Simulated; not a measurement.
**Single-point calculation, with input and output: Si2C3**

- system: Si2C3 (P-6m2, 10 atoms in the cell)
- method: DFT PBE, scalar-relativistic, plane waves, PAW, no spin polarisation

The structure was made by a generator, so it may or may not be a known phase.

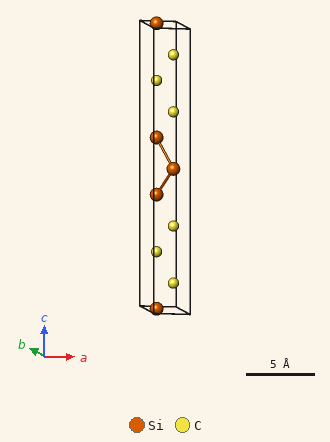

**Figure 1.** The structure (ball-and-stick view of the cell of the calculation, seen slightly off an axis). An atom can appear more than once, as a periodic image.

**Input file**
```yaml
crystal:
  lattice:
    - [2.70913224, 0.0, 0.0]
    - [-1.35456612, 2.34617734, 0.0]
    - [0.0, 0.0, 21.65931143]
  atoms:
    - { symbol: Si, position: [0.33333333, 0.66666667, 0.0] }
    - { symbol: Si, position: [0.33333333, 0.66666667, 0.4] }
    - { symbol: Si, position: [0.33333333, 0.66666667, 0.6] }
    - { symbol: Si, position: [0.66666667, 0.33333333, 0.5] }
    - { symbol: C, position: [0.33333333, 0.66666667, 0.2] }
    - { symbol: C, position: [0.33333333, 0.66666667, 0.8] }
    - { symbol: C, position: [0.66666667, 0.33333333, 0.1] }
    - { symbol: C, position: [0.66666667, 0.33333333, 0.3] }
    - { symbol: C, position: [0.66666667, 0.33333333, 0.7] }
    - { symbol: C, position: [0.66666667, 0.33333333, 0.9] }
basis:
  ecutwfc: 420
kpoints:
  mp_grid: { grid: [6, 6, 1] }
hamiltonian:
  xc: pbe
scf:
  occupations: { method: gaussian, width: 0.1 }
  lower_state_search: "off"
output:
  forces: true
  stress: true
  eigenvalues: true
```

Hardware: 1 thread of Intel Xeon @ 2.50GHz (Skylake/Cascade Lake), 189 GiB of memory available, shared host.

Launched with:
```bash
dft run input.yaml --threads 1 --pin off --max-ram 2560MiB --backend cpu --events-out ev --progress --plain --runs-dir out
```

**Output**
```
Engine: dft, x86_64-unknown-linux-gnu
Pseudopotentials: kind: paw
Pseudopotential: Si, paw, valence charge 4, recommended cutoff 420 eV (normal), Si.paw
Pseudopotential: C, paw, valence charge 4, recommended cutoff 420 eV (normal), C.paw
Functional definition: PBE
  parameter kappa = 0.804
  parameter beta = 0.06672455060314922
  exchange = pbe_x(kappa = kappa, mu = beta*pi^2/3)
  correlation = pbe_c(beta = beta)
Crystal: 10 atoms, lattice volume = 137.669 Å³
Basis set: ecut = 420 eV, 2719 PW (Γ), exchange–correlation on 40×40×300 points (8 copies of the dense FFT grid, shifted against one another)
Bands: 30, of which v1, the nominal top of the filled ones, is band 20 counted from 1 (19 counted from 0)
Symmetry: 12 space group operations
Space group: P-6m2 (ITA 187), of the structure as read, at distance tolerance 5.2e-5 Å
k-points: 7 of 36 (time reversal used)
Non-local potential: Si, projectors of the file, l = 0: 2, l = 1: 2, l = 2: 2
Non-local potential: C, projectors of the file, l = 0: 2, l = 1: 2, l = 2: 1
PAW form: soft (Blöchl's): semilocal exchange-correlation on the pseudo side does not see the compensation charge
PAW one-centre angular grid: Si, 110 points (default); XC on 64 Gauss nodes
PAW one-centre angular grid: C, 110 points (default); XC on 64 Gauss nodes
Initial density: superposition of atomic densities (neutral atoms: chi_scale 0, normalization atom), corrected by the library's trained network
Initial wavefunctions: pseudopotential atomic-orbital guess
Functional: x = pbe(κ = 0.804, μ = 0.2195149727645171), c = pbe(β = 0.06672455060314922)
SCF iter   1: F=—  HF=-4014.694147 eV  |F-HF|=—  |Δ(HF+E_count)|=         —  Δρ=8.81e-3  dr2=1.42e0  ethr=1.77e-3  ⟨swp⟩=5.9  Hψ=945  notcnv=0
preconditioner: auto → Kerker (q_TF=auto, 2.220 Å⁻¹)  [metal: Δε(μ)=0.065 eV  Ē_g=6.970 eV  σ=0.100 eV  W_gap=0.34  n_scr=14 (ndim 8)  ℏωp=20.0 eV  f_vac=0.000  D(μ)=8.46/eV (n_scr^D=100)]
SCF iter   2: F=—  HF=-4014.659626 eV  |F-HF|=—  |Δ(HF+E_count)|=   3.45e-2  Δρ=3.62e-3  dr2=2.60e-1  ethr=1.77e-3  ⟨swp⟩=1.1  Hψ=267  notcnv=0
SCF iter   3: F=—  HF=-4014.650956 eV  |F-HF|=—  |Δ(HF+E_count)|=   8.67e-3  Δρ=6.67e-4  dr2=4.02e-3  ethr=6.50e-4  ⟨swp⟩=1.1  Hψ=184  notcnv=0
SCF iter   4: F=—  HF=-4014.650651 eV  |F-HF|=—  |Δ(HF+E_count)|=   3.05e-4  Δρ=1.63e-4  dr2=1.66e-4  ethr=1.00e-5  ⟨swp⟩=1.4  Hψ=189  notcnv=0
SCF iter   5: F=—  HF=-4014.650650 eV  |F-HF|=—  |Δ(HF+E_count)|=   5.58e-7  Δρ=7.38e-5  dr2=2.92e-5  ethr=4.15e-7  ⟨swp⟩=1.9  Hψ=221  notcnv=0
SCF iter   6: F=—  HF=-4014.650754 eV  |F-HF|=—  |Δ(HF+E_count)|=   1.04e-4  Δρ=1.10e-5  dr2=6.42e-7  ethr=7.31e-8  ⟨swp⟩=1.4  Hψ=242  notcnv=0
SCF iter   7: F=-4014.650754 eV  HF=-4014.650754 eV  |F-HF|=6.84e-8  |Δ(HF+E_count)|=   3.36e-8  Δρ=3.99e-6  dr2=8.88e-8  ethr=2.50e-10  ⟨swp⟩=8.7  Hψ=945  notcnv=0
SCF 1 converged in 7 iterations: F = -4014.650754 eV  dr2 = 8.88e-8
  greatest PAW one-centre occupation: 0.780 electrons in one spin orbital (limit 2), on the C atom at site 5 (counted from 0), in its partial waves of l = 0
SCF converged after 7 iterations
Free energy (F): -4014.650754 eV
Harris-Foulkes:  -4014.650754 eV  (|F-HF|=6.84e-8)
Internal energy: -4014.602673 eV  (E = F + TS)
E sigma→0 (E₀):  -4014.626714 eV
Entropy (-TS):   -0.048081 eV (-4.808 meV/atom)
Fermi energy:    6.076645 eV
--- Per-component energies (eV) ---
  E_band       = 32.373486
  E_kinetic    = 580.062724
  E_local      = -452.978267  (includes V_loc(G=0)·N_el)
  E_nonlocal   = 272.348871
  E_hartree    = 84.058492
  E_xc         = -480.856723
  E_vxc        = -506.199609  (∫ρ·V_xc dr)
  E_paw        = -2629.134390  (= ΣΔE_a)
  E_vpaw       = -28.976250  (= ΣTr[D̂ρ^β])
  E_aug_tail   = 0.000028  (compensation charges beyond the density's cutoff)
  E_ewald      = -1388.103408
  E_smearing   = -0.048081  (= −TS)
  E_closure    = -0.000000  (closes the sum)
  Σ components = -4014.650754   (vs F -4014.650754, Δ=0.00e0)
--- Forces (eV/Å), atoms counted from 1 ---
  atom   1  Si    -0.00000000     0.00000000     0.00000000
  atom   2  Si    -0.00000000     0.00000000    -1.69749580
  atom   3  Si    -0.00000000     0.00000000     1.69749580
  atom   4  Si     0.00000000    -0.00000000     0.00000000
  atom   5  C     -0.00000000     0.00000000    -0.09958326
  atom   6  C     -0.00000000     0.00000000     0.09958326
  atom   7  C      0.00000000    -0.00000000     0.10554856
  atom   8  C      0.00000000    -0.00000000     0.20665411
  atom   9  C      0.00000000    -0.00000000    -0.20665411
  atom  10  C      0.00000000    -0.00000000    -0.10554856
  max |Σ_I F_I| component: 4.58e-16 eV/Å
--- Stress (GPa, compression-positive) ---
      -16.842159      -0.000000      -0.000000
        0.000000     -16.842159      -0.000000
       -0.000000      -0.000000     -20.650842
  P = ⅓ Tr σ = -18.1117 GPa (-181.117 kbar)
--- Band table (eV; the first three rows and the last of 7) ---
  k-point 0: bands = ["-8.2080", "-6.9902", "-6.9299", "-5.9750", "-5.9169", "-4.8429", "-4.6442", "-3.4032", "-2.6084", "-1.5936", "0.9966", "2.6509", "3.2865", "5.7457", "5.7977", "8.5439", "8.5573", "9.3921", "9.3921", "9.4046", "9.4046", "9.6482", "9.6482", "9.6706", "9.6706", "9.9791", "9.9791", "9.9889", "9.9889", "10.6222"]
  k-point 1: bands = ["-7.4835", "-6.3376", "-6.2571", "-5.3701", "-5.3292", "-4.2521", "-4.0463", "-2.8726", "-1.9974", "-1.0361", "1.6174", "3.1617", "3.8086", "6.0254", "6.0729", "7.6007", "7.6653", "7.8159", "7.9378", "8.4683", "8.5265", "8.8521", "8.8754", "9.0015", "9.0457", "9.2109", "9.2544", "9.4512", "9.7397", "9.7635"]
  k-point 2: bands = ["-5.3380", "-4.4764", "-4.3449", "-3.6530", "-3.6528", "-2.5741", "-2.3996", "-1.4786", "-0.3631", "0.5132", "3.1531", "3.2623", "3.6780", "3.7867", "4.1033", "4.3856", "4.8732", "5.1090", "5.6759", "5.7491", "6.0762", "7.1229", "7.6352", "7.8275", "8.0070", "8.0468", "8.4414", "8.5218", "8.6985", "8.9371"]
  k-point 6: bands = ["-1.5649", "-1.4100", "-1.4003", "-1.2021", "-1.0050", "-1.0008", "0.0767", "0.4295", "1.1171", "1.8315", "1.9812", "2.1229", "2.5148", "2.6175", "3.1014", "3.2742", "3.7202", "3.7863", "3.9502", "4.3616", "4.4131", "4.5630", "4.8172", "4.8678", "5.5931", "5.8850", "6.0083", "6.1908", "6.3823", "6.7522"]
```

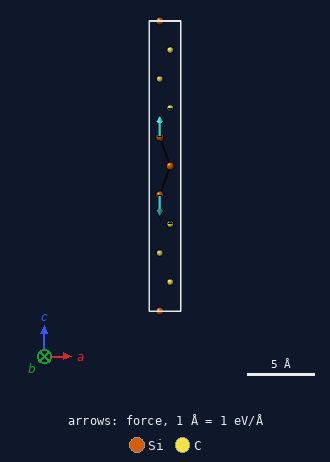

**Figure 2.** Forces on the atoms as teal arrows (ball-and-stick view of the cell of the calculation, along the b axis); the smallest are left out. The largest act on Si2, Si3 (1.70 eV/Å). Atoms are counted from 1 in the order of the input and aren't labelled in the picture. The geometry is not a stationary point of this energy.

**Summary**

- outcome: converged
- space group (tolerance 0.01 Å): P-6m2 (187)
- electrons treated: 40
- free energy: −4014.6508 eV
- Fermi energy: 6.077 eV
- gap on the k-point mesh: none (metallic)
- pressure: −18.11 GPa
- largest force (length of the vector): 1.697 eV/Å
- wall time: 4.7 s
- peak memory: 0.34 GiB

**Notes**

The cell is under a tension of 18.1 GPa at this level, so it is not at its volume of zero pressure.
